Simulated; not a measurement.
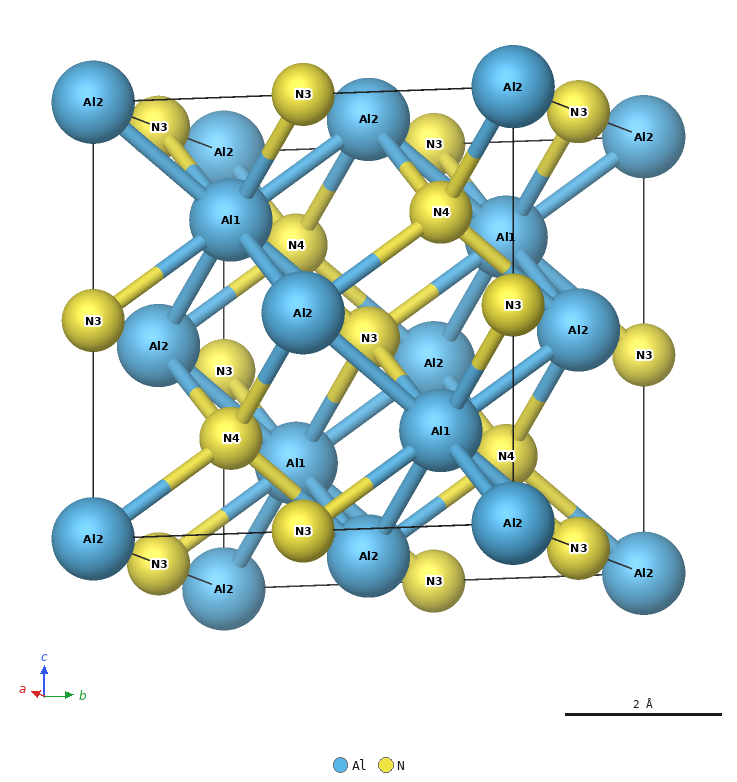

**Figure 1.** The input geometry (ball-and-stick view of the cell 4 times as large as that of the calculation, set on its symmetry axes, seen at an oblique angle; atoms are numbered from 1 in the order of the input).

Geometry relaxation, with input and output: AlN

- system: AlN (4 atoms in the cell)
- method: DFT PBE, scalar-relativistic, plane waves, PAW, no spin polarisation

The structure was made by a generator, so it may or may not be a known phase. Figures and captions count atoms from 1; the log counts them from 0 in places.

Input:
```yaml
crystal:
  lattice:
    - [0.0, 2.8240142471, 2.8240142471]
    - [2.8240142471, 0.0, 2.8240142471]
    - [2.8240142471, 2.8240142471, 0.0]
  atoms:
    - { symbol: Al, position: [0.25, 0.25, 0.25] }
    - { symbol: Al, position: [0.0, 0.0, 0.0] }
    - { symbol: "N", position: [0.5, 0.5, 0.5] }
    - { symbol: "N", position: [0.75, 0.75, 0.75] }
basis:
  ecutwfc: 420
kpoints:
  mp_grid: { grid: [14, 14, 14] }
hamiltonian:
  xc: pbe
scf:
  occupations: { method: gaussian, width: 0.1 }
output:
  forces: true
  stress: true
  eigenvalues: true
  write_density: true
  write_potential: true
  elf: true
  volumetric_format: npy
relax:
  adjacent_minimum: "off"
  f_tol: 0.01
  max_steps: 80
  cell: { stress_tol: 0.05 }
```

Machine: 1 thread of Intel Xeon @ 2.70GHz, 189 GiB of memory available, shared host.

Run as:
```bash
dft run input.yaml --threads 1 --pin off --max-ram 2560MiB --backend cpu --events-out ev --progress --plain --runs-dir out
```

The program's output:
```
Engine: dft, x86_64-unknown-linux-gnu
Pseudopotentials: kind: paw
Pseudopotential: Al, paw, valence charge 3, recommended cutoff 420 eV (normal), Al.paw
Pseudopotential: N, paw, valence charge 5, recommended cutoff 420 eV (normal), N.paw
Functional definition: PBE
  parameter kappa = 0.804
  parameter beta = 0.06672455060314922
  exchange = pbe_x(kappa = kappa, mu = beta*pi^2/3)
  correlation = pbe_c(beta = beta)
Crystal: 4 atoms, lattice volume = 45.043 Å³
Basis set: ecut = 420 eV, 893 PW (Γ), exchange–correlation on 54×54×54 points (8 copies of the dense FFT grid, shifted against one another)
Bands: 12, of which v1, the nominal top of the filled ones, is band 8 counted from 1 (7 counted from 0)
Symmetry: 48 space group operations
Space group: Fd-3m (ITA 227), of the structure as read, at distance tolerance 3.6e-5 Å
k-points: 104 of 2744
Non-local potential: Al, projectors of the file, l = 0: 2, l = 1: 2, l = 2: 1
Non-local potential: N, projectors of the file, l = 0: 2, l = 1: 2, l = 2: 1
PAW form: soft (Blöchl's): semilocal exchange-correlation on the pseudo side does not see the compensation charge
PAW one-centre angular grid: Al, 110 points (default); XC on 64 Gauss nodes
PAW one-centre angular grid: N, 110 points (default); XC on 64 Gauss nodes
Initial density: superposition of atomic densities (neutral atoms: chi_scale 0, normalization atom), corrected by the library's trained network
Initial wavefunctions: pseudopotential atomic-orbital guess
Functional: x = pbe(κ = 0.804, μ = 0.2195149727645171), c = pbe(β = 0.06672455060314922)
SCF iter   1: F=—  HF=-1836.127658 eV  |F-HF|=—  |Δ(HF+E_count)|=         —  Δρ=2.10e-3  dr2=3.06e-3  ethr=1.77e-3  ⟨swp⟩=5.1  Hψ=7826  notcnv=0
preconditioner: auto → Kerker (q_TF=auto, 2.296 Å⁻¹)  [metal: Δε(μ)=0.013 eV  Ē_g=8.011 eV  σ=0.100 eV  W_gap=0.07  n_scr=14 (ndim 8)  ℏωp=22.1 eV  f_vac=0.000  D(μ)=1.83/eV (n_scr^D=14)]
SCF iter   2: F=—  HF=-1836.126722 eV  |F-HF|=—  |Δ(HF+E_count)|=   9.36e-4  Δρ=1.07e-3  dr2=7.98e-4  ethr=1.91e-5  ⟨swp⟩=1.5  Hψ=2188  notcnv=0
SCF iter   3: F=—  HF=-1836.126693 eV  |F-HF|=—  |Δ(HF+E_count)|=   2.86e-5  Δρ=1.84e-4  dr2=1.76e-5  ethr=4.99e-6  ⟨swp⟩=1.7  Hψ=1673  notcnv=0
SCF iter   4: F=—  HF=-1836.126704 eV  |F-HF|=—  |Δ(HF+E_count)|=   1.15e-5  Δρ=3.62e-5  dr2=2.60e-7  ethr=1.10e-7  ⟨swp⟩=2.3  Hψ=2106  notcnv=0
iter 5 did not close the SCF: its close was put off for the readings that it lacked (scf_convergence_deferred on its scf_iter line)
SCF iter   5: F=-1836.126705 eV  HF=-1836.126705 eV  |F-HF|=6.13e-9  |Δ(HF+E_count)|=   3.64e-8  Δρ=9.50e-6  dr2=2.74e-8  ethr=1.63e-9  ⟨swp⟩=1.0  Hψ=1246  notcnv=0
SCF iter   6: F=-1836.126705 eV  HF=-1836.126705 eV  |F-HF|=5.87e-10  |Δ(HF+E_count)|=   3.53e-9  Δρ=1.34e-6  dr2=1.11e-9  ethr=1.71e-10  ⟨swp⟩=5.0  Hψ=6151  notcnv=0
SCF 1 converged in 6 iterations: F = -1836.126705 eV  dr2 = 1.11e-9
  greatest PAW one-centre occupation: 0.845 electrons in one spin orbital (limit 2), on the N atom at site 3 (counted from 0), in its partial waves of l = 0
relax step   1: F+E_penalty+E_count = -1836.12670451 eV  Δ(F+E_penalty+E_count) = +0.000e0 eV  max|allowed force component| = 9.252e-17 eV/Å  Δτ_max = 0.0000 Å  P = +0.089 GPa  Ω = 45.043 Å³  (6 SCF iters, dr2 threshold 1.00e-7 eV, accepted)
Crystal: 4 atoms, lattice volume = 45.068 Å³
Initial density: handed on by an earlier stage of this run
Initial wavefunctions: those handed on with the density
iter 1 solved again at ethr=9.70e-9 eV; its pass at ethr=3.10e-3 eV (dr2=1.55e-6 eV) is discarded
SCF iter   1: F=—  HF=-1836.126634 eV  |F-HF|=—  |Δ(HF+E_count)|=         —  Δρ=5.16e-5  dr2=1.58e-6  ethr=9.70e-9  ⟨swp⟩=1.2  Hψ=7522  notcnv=0
preconditioner: auto → Kerker (q_TF=auto, 2.296 Å⁻¹)  [metal: Δε(μ)=0.021 eV  Ē_g=8.001 eV  σ=0.100 eV  W_gap=0.12  n_scr=14 (ndim 8)  ℏωp=22.1 eV  f_vac=0.000  D(μ)=1.83/eV (n_scr^D=14)]
SCF iter   2: F=—  HF=-1836.126651 eV  |F-HF|=—  |Δ(HF+E_count)|=   1.66e-5  Δρ=2.23e-5  dr2=3.06e-7  ethr=9.70e-9  ⟨swp⟩=1.0  Hψ=1248  notcnv=0
iter 3 did not close the SCF: its close was put off for the readings that it lacked (scf_convergence_deferred on its scf_iter line)
SCF iter   3: F=-1836.126651 eV  HF=-1836.126651 eV  |F-HF|=2.48e-9  |Δ(HF+E_count)|=   6.11e-8  Δρ=3.76e-6  dr2=5.88e-9  ethr=1.91e-9  ⟨swp⟩=2.0  Hψ=1690  notcnv=0
iter 4 did not close the SCF: its close was put off for the readings that it lacked (scf_convergence_deferred on its scf_iter line)
SCF iter   4: F=-1836.126651 eV  HF=-1836.126651 eV  |F-HF|=6.80e-11  |Δ(HF+E_count)|=   1.04e-9  Δρ=5.42e-7  dr2=1.19e-10  ethr=3.68e-11  ⟨swp⟩=2.0  Hψ=2044  notcnv=0
iter 5 did not close the SCF: its close was put off for the readings that it lacked (scf_convergence_deferred on its scf_iter line)
SCF iter   5: F=-1836.126651 eV  HF=-1836.126651 eV  |F-HF|=4.77e-12  |Δ(HF+E_count)|=  3.02e-11  Δρ=1.36e-7  dr2=8.50e-12  ethr=1.00e-12  ⟨swp⟩=1.0  Hψ=1260  notcnv=0
SCF iter   6: F=-1836.126651 eV  HF=-1836.126651 eV  |F-HF|=2.27e-13  |Δ(HF+E_count)|=  1.59e-12  Δρ=1.19e-8  dr2=4.42e-14  ethr=1.00e-12  ⟨swp⟩=3.7  Hψ=4690  notcnv=0
SCF 2 converged in 6 iterations: F = -1836.126651 eV  dr2 = 4.42e-14
relax step   2: F+E_penalty+E_count = -1836.12665076 eV  Δ(F+E_penalty+E_count) = +5.375e-5 eV  max|allowed force component| = 4.094e-16 eV/Å  Δτ_max = 0.0000 Å  P = +0.024 GPa  Ω = 45.068 Å³  energy of the carried Pulay correction = -6.235e-5 eV  (6 SCF iters, accepted)
Initial wavefunctions: pseudopotential atomic-orbital guess (no wavefunctions were taken with the density)
iter 1 solved again at ethr=1.05e-8 eV; its pass at ethr=3.10e-3 eV (dr2=1.68e-6 eV) is discarded
SCF iter   1: F=—  HF=-1836.126771 eV  |F-HF|=—  |Δ(HF+E_count)|=         —  Δρ=5.31e-6  dr2=2.69e-9  ethr=1.05e-8  ⟨swp⟩=3.1  Hψ=11670  notcnv=0
preconditioner: auto → Kerker (q_TF=auto, 2.296 Å⁻¹)  [metal: Δε(μ)=0.021 eV  Ē_g=8.002 eV  σ=0.100 eV  W_gap=0.12  n_scr=14 (ndim 8)  ℏωp=22.1 eV  f_vac=0.000  D(μ)=1.83/eV (n_scr^D=14)]
SCF iter   2: F=—  HF=-1836.126788 eV  |F-HF|=—  |Δ(HF+E_count)|=   1.68e-5  Δρ=3.33e-6  dr2=1.88e-9  ethr=1.68e-11  ⟨swp⟩=2.0  Hψ=2109  notcnv=0
SCF iter   3: F=—  HF=-1836.126788 eV  |F-HF|=—  |Δ(HF+E_count)|=   1.24e-9  Δρ=1.19e-6  dr2=1.47e-10  ethr=1.18e-11  ⟨swp⟩=2.0  Hψ=2089  notcnv=0
iter 4 did not close the SCF: its close was put off for the readings that it lacked (scf_convergence_deferred on its scf_iter line)
SCF iter   4: F=-1836.126788 eV  HF=-1836.126788 eV  |F-HF|=2.50e-12  |Δ(HF+E_count)|=  3.36e-10  Δρ=1.54e-7  dr2=3.69e-12  ethr=1.00e-12  ⟨swp⟩=2.0  Hψ=2085  notcnv=0
iter 5 did not close the SCF: its close was put off for the readings that it lacked (scf_convergence_deferred on its scf_iter line)
SCF iter   5: F=-1836.126788 eV  HF=-1836.126788 eV  |F-HF|=9.09e-13  |Δ(HF+E_count)|=  3.87e-12  Δρ=2.19e-8  dr2=4.07e-13  ethr=1.00e-12  ⟨swp⟩=1.0  Hψ=1248  notcnv=0
iter 6 did not close the SCF: its close was put off for the readings that it lacked (scf_convergence_deferred on its scf_iter line)
SCF iter   6: F=-1836.126788 eV  HF=-1836.126788 eV  |F-HF|=0.00e0  |Δ(HF+E_count)|=  2.27e-13  Δρ=1.10e-8  dr2=9.51e-14  ethr=1.00e-12  ⟨swp⟩=1.0  Hψ=1248  notcnv=0
iter 7 did not close the SCF: its close was put off for the readings that it lacked (scf_convergence_deferred on its scf_iter line)
SCF iter   7: F=-1836.126788 eV  HF=-1836.126788 eV  |F-HF|=4.55e-13  |Δ(HF+E_count)|=    0.00e0  Δρ=4.03e-9  dr2=9.97e-15  ethr=1.00e-12  ⟨swp⟩=1.0  Hψ=1248  notcnv=0
SCF iter   8: F=-1836.126788 eV  HF=-1836.126788 eV  |F-HF|=4.55e-13  |Δ(HF+E_count)|=    0.00e0  Δρ=1.67e-9  dr2=1.76e-15  ethr=1.00e-12  ⟨swp⟩=2.0  Hψ=3368  notcnv=0
SCF 3 converged in 8 iterations: F = -1836.126788 eV  dr2 = 1.76e-15
relax step   3: F+E_penalty+E_count = -1836.12678820 eV  Δ(F+E_penalty+E_count) = -1.374e-4 eV  max|allowed force component| = 3.030e-16 eV/Å  Δτ_max = 0.0000 Å  P = +0.027 GPa  Ω = 45.068 Å³  stress off target by 2.74e-2 GPa  SCF on the basis re-selected at this cell (its energy is not comparable with the rows above)  (8 SCF iters)
```

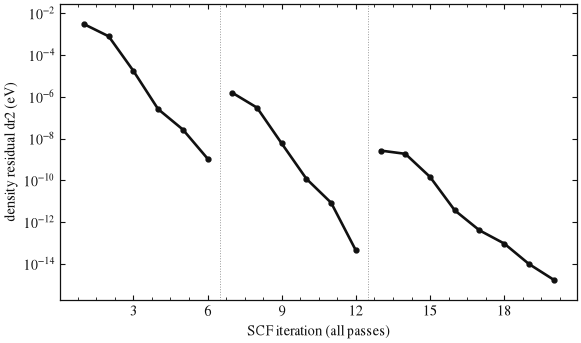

**Figure 2.** Convergence of the self-consistent field: density residual dr2 against the SCF iteration. The dotted lines part the SCF passes of the relaxation: geometry steps, rejected trials and re-solves on a re-selected basis. The passes take 6, 6 and 8 iterations.

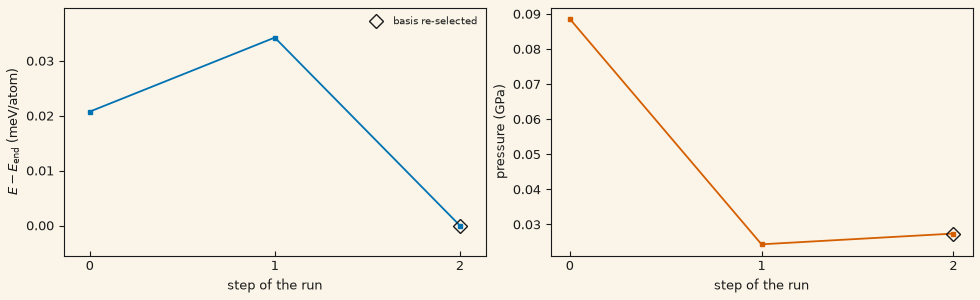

**Figure 3.** Progress of the relaxation, step by step (the first geometry is step 0 here and step 1 in the log). Over 1 geometry step the energy rises by next to nothing (0.0 meV per atom). All forces vanish by symmetry, so only the cell relaxes. Pressure: 0.09 GPa at the start and 0.03 GPa at the end. The atoms keep their places (all moves are under 0.005 Å). The lattice vectors keep their values. The space group stays Fd-3m (No. 227). A last SCF at the same geometry on a re-selected plane-wave basis shifts the energy by next to nothing (0.0 meV per atom).

```
basis re-selected at this cell: Δ(F+E_penalty+E_count) = -1.374e-4 eV, ΔP = +0.003 GPa vs the last step (what re-selecting the basis moved, of the pressure what is left beyond the Pulay correction that the steps carried, after the strain that the cell walked since its last selection, with what the two solves' SCF thresholds leave and, on support functions, any second-order correction that the steps lacked; it is no measure of the basis error at this ecutwfc). This SCF's stress stands 2.74e-2 GPa from its target on what of the cell is left free (relax.cell.stress_tol is 5.00e-2 GPa) and its largest allowed force component is 3.03e-16 eV/Å (relax.f_tol is 1.00e-2 eV/Å): within both
SCF converged after 8 iterations
Free energy (F): -1836.126788 eV
Harris-Foulkes:  -1836.126788 eV  (|F-HF|=4.55e-13)
Internal energy: -1836.117648 eV  (E = F + TS)
E sigma→0 (E₀):  -1836.122218 eV
Entropy (-TS):   -0.009140 eV (-2.285 meV/atom)
Fermi energy:    8.326727 eV
--- Per-component energies (eV) ---
  E_band       = 36.931761
  E_kinetic    = 290.120292
  E_local      = -375.415670  (includes V_loc(G=0)·N_el)
  E_nonlocal   = 115.509146
  E_hartree    = 127.175176
  E_xc         = -196.081820
  E_vxc        = -205.866024  (∫ρ·V_xc dr)
  E_paw        = -1185.907358  (= ΣΔE_a)
  E_vpaw       = -41.766485  (= ΣTr[D̂ρ^β])
  E_aug_tail   = 0.000152  (compensation charges beyond the density's cutoff)
  E_ewald      = -611.517565
  E_smearing   = -0.009140  (= −TS)
  E_closure    = 0.000000  (closes the sum)
  Σ components = -1836.126788   (vs F -1836.126788, Δ=0.00e0)
--- Forces (eV/Å), atoms counted from 1 ---
  atom   1  Al     0.00000000     0.00000000     0.00000000
  atom   2  Al    -0.00000000    -0.00000000    -0.00000000
  atom   3  N     -0.00000000    -0.00000000    -0.00000000
  atom   4  N      0.00000000     0.00000000     0.00000000
  max |Σ_I F_I| component: 8.33e-17 eV/Å
--- Stress (GPa, compression-positive) ---
        0.027410      -0.000000      -0.000000
       -0.000000       0.027410      -0.000000
       -0.000000      -0.000000       0.027410
  P = ⅓ Tr σ = 0.0274 GPa (0.274 kbar)
--- Band table (eV; the first three rows and the last of 104) ---
  k-point 0: bands = ["-7.7792", "-2.7501", "3.9944", "5.4121", "5.4121", "5.4121", "6.1116", "6.1116", "6.1116", "10.4950", "10.4950", "10.4950"]
  k-point 1: bands = ["-7.7323", "-2.8046", "3.7112", "5.1859", "5.2643", "5.2643", "6.2682", "6.2682", "6.7016", "10.4049", "10.4049", "10.4070"]
  k-point 2: bands = ["-7.5938", "-2.9639", "3.0038", "5.0071", "5.0071", "5.2744", "6.5292", "6.5292", "7.4950", "10.2324", "10.2324", "10.2499"]
  k-point 103: bands = ["-5.2365", "-5.2365", "1.1533", "1.1533", "5.2125", "5.2125", "7.4229", "7.4229", "9.9624", "9.9624", "11.7104", "11.7104"]
--- Relaxed structure (2 steps of the walk, 2 accepted, 1 SCFs on fresh bases) ---
  F+E_penalty+E_count = -1836.12678820 eV   max|allowed force component| = 3.030e-16 eV/Å   (the final SCF, on the basis selected at the relaxed cell)
  cell:  # Å, volume = 45.0677 Å³
    - [2.2929174148030154e-34, 2.824524112390387, 2.824524112390387]
    - [2.824524112390387, 1.528611609868677e-34, 2.824524112390387]
    - [2.824524112390387, 2.824524112390387, 7.643058049343385e-35]
  atoms:
    - { symbol: Al, position: [0.24999999999999997, 0.24999999999999997, 0.24999999999999997] }
    - { symbol: Al, position: [-8.382708736002173e-35, 4.830713508882608e-35, 2.557436563526087e-35] }
    - { symbol: N, position: [0.49999999999999994, 0.49999999999999994, 0.49999999999999994] }
    - { symbol: N, position: [0.7499999999999999, 0.7499999999999999, 0.7499999999999999] }
```

Trajectory as extended XYZ (Å, eV, eV/Å), 3 frames, from step=1 to step=3:
```
4
Lattice="0.0000 2.8240 2.8240 2.8240 0.0000 2.8240 2.8240 2.8240 0.0000" Properties=species:S:1:pos:R:3:forces:R:3 step=1 energy=-1836.12670 pressure_GPa=0.09
Al    1.4120    1.4120    1.4120    0.0000   0.0000   0.0000
Al    0.0000    0.0000    0.0000    0.0000   0.0000   0.0000
N     2.8240    2.8240    2.8240    0.0000   0.0000   0.0000
N     4.2360    4.2360    4.2360    0.0000   0.0000   0.0000
4
Lattice="0.0000 2.8245 2.8245 2.8245 0.0000 2.8245 2.8245 2.8245 0.0000" Properties=species:S:1:pos:R:3:forces:R:3 step=2 energy=-1836.12665 pressure_GPa=0.02
Al    1.4123    1.4123    1.4123    0.0000   0.0000   0.0000
Al    0.0000    0.0000    0.0000    0.0000   0.0000   0.0000
N     2.8245    2.8245    2.8245    0.0000   0.0000   0.0000
N     4.2368    4.2368    4.2368    0.0000   0.0000   0.0000
4
Lattice="0.0000 2.8245 2.8245 2.8245 0.0000 2.8245 2.8245 2.8245 0.0000" Properties=species:S:1:pos:R:3:forces:R:3 step=3 energy=-1836.12679 pressure_GPa=0.03
Al    1.4123    1.4123    1.4123    0.0000   0.0000   0.0000
Al    0.0000    0.0000    0.0000    0.0000   0.0000   0.0000
N     2.8245    2.8245    2.8245    0.0000   0.0000   0.0000
N     4.2368    4.2368    4.2368    0.0000   0.0000   0.0000
```

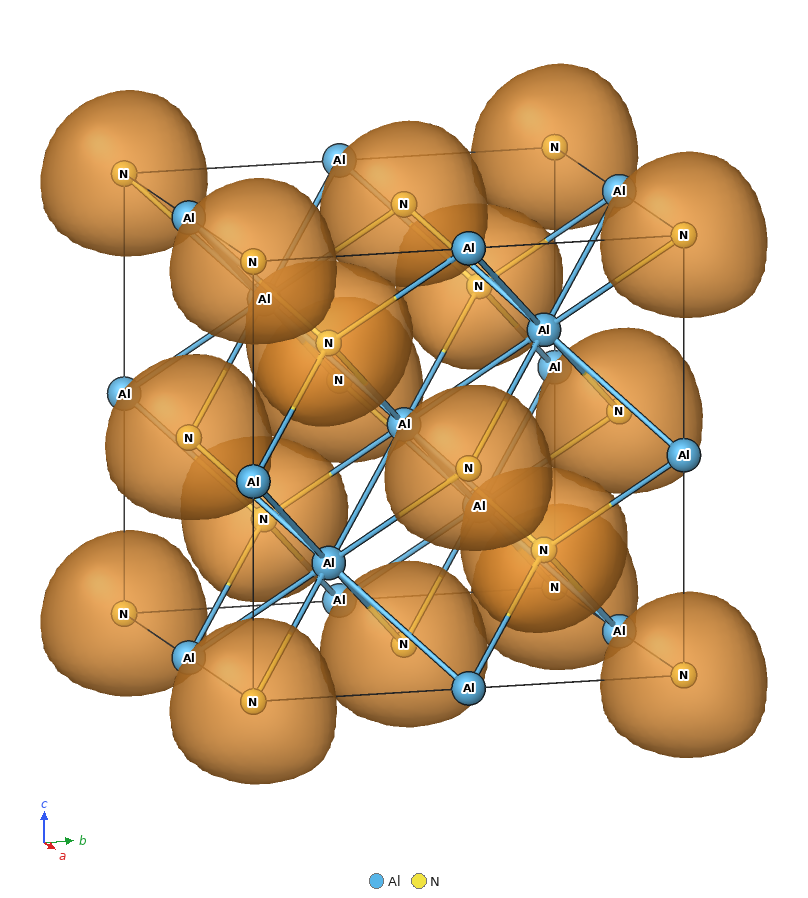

**Figure 4.** Isosurface of the valence charge density (pseudo) at 0.3 e/Å³ (orange), seen slightly off an axis. Sticks mark near contacts. The outline is the cell set on symmetry axes. At this value the density breaks into separate islands; it holds about 55 % of the electrons treated as valence. It is pinched off along the Al–Al (2.45 Å) and Al–N (2.45 Å) contacts. On the grid the lowest density along these lines, outside the cores, is 0.25 e/Å³ (Al–Al, 2.45 Å) and 0.23 e/Å³ (Al–N, 2.45 Å). The fields are those of the smooth PAW valence density.

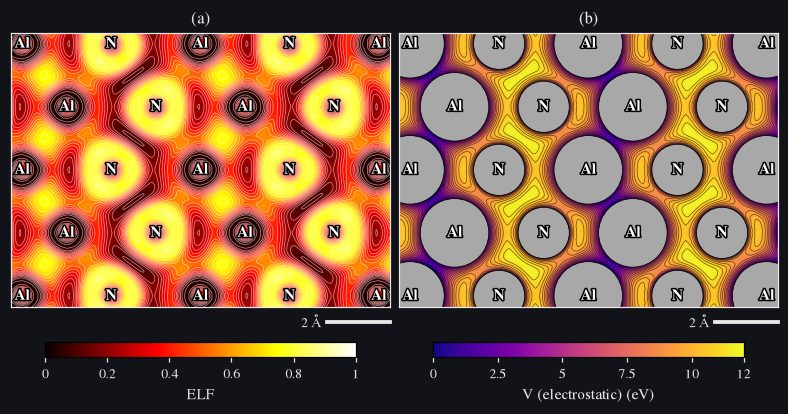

**Figure 5.** (a) electron localisation function; (b) electrostatic potential energy of an electron on the (101) plane of the conventional cell. Grey discs, where drawn, cover atomic cores. Outside the cores the potential energy rises away from the atoms and is highest about 1.2 Å from the nearest atoms; outside the discs it spans about 12 eV, and its zero is arbitrary.

Key numbers:

- outcome: converged
- space group (tolerance 0.01 Å): Fd-3m (227)
- electrons treated: 16
- free energy: −1836.1268 eV
- Fermi energy: 8.327 eV
- gap on the k-point mesh: none (metallic)
- pressure: 0.03 GPa
- final volume: 45.07 Å³
- largest force (length of the vector) at the end: under 0.001 eV/Å
- final cell: a = 3.994 Å, b = 3.994 Å, c = 3.994 Å, α = 60.00°, β = 60.00°, γ = 60.00°
- wall time: 18 s
- peak memory: 0.38 GiB
